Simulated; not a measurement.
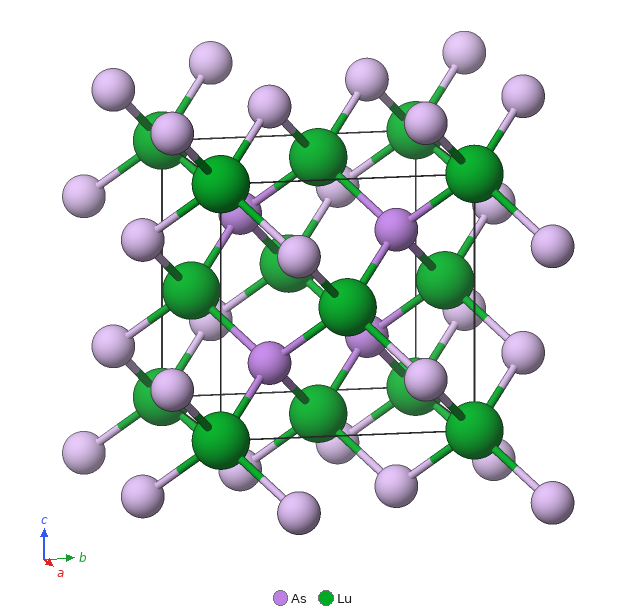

Shown here is a ball-and-stick view of the crystal, taken slightly off an axis. The outline marks the drawn cell (a repeat of the simulation cell). Periodic images bonded to atoms of the box are shown as well, in fainter colours.

LuAs, a = 6.263 Å, b = 6.311 Å, c = 6.311 Å, α = 90.00°, β = 90.00°, γ = 90.00°. Strictly the space group is I-4m2 (No. 119, within 0.01 Å). It is a distorted form of a face-centred cubic structure, space group F-43m (No. 216) within 0.25 Å: zinc blende (sphalerite type). The initial geometry was a structure type filled with these elements by a generator (whether the compound takes this form wasn't checked). The cell was then strained or its atoms displaced on purpose. It went into a calculation with the program.

This one geometry was computed with an electronic-structure code (DFT, plane waves, PAW) at three levels of theory: PBE, HSE06 and r2SCAN. It was relaxed with r2SCAN and then strained.

How does the band gap change with the level of theory?

PBE: a gap of 1.62 eV, direct; r2SCAN: a gap of 1.95 eV, direct; HSE06: a gap of 2.34 eV, direct.

Collect the results in a table.

| level | cutoff (eV) | k-mesh of the run's cell | gap (eV) | pressure (GPa) |
| --- | --- | --- | --- | --- |
| PBE | 420 | 8×8×8 | 1.62 | 1.4 |
| HSE06 | 420 | 6×6×6 | 2.34 | 1.5 |
| r2SCAN | 500 | 8×8×8 | 1.95 | 0.4 |

Gaps are taken on the k-mesh, the band path or extra points of each run.

Wall-clock times with 2 atoms in the input: PBE single point, 2.7 s; r2SCAN single point, 7.2 s; HSE06 single point, 60 s. They ran on 4 threads of Arm Neoverse V2. Launch command: `dft run input.yaml --threads 4 --pin off --max-ram 3686MiB --backend cpu --events-out ev --progress --plain --runs-dir out`. The times give a sense of scale, and aren't a controlled comparison. The hosts were shared, and the program was a development build.
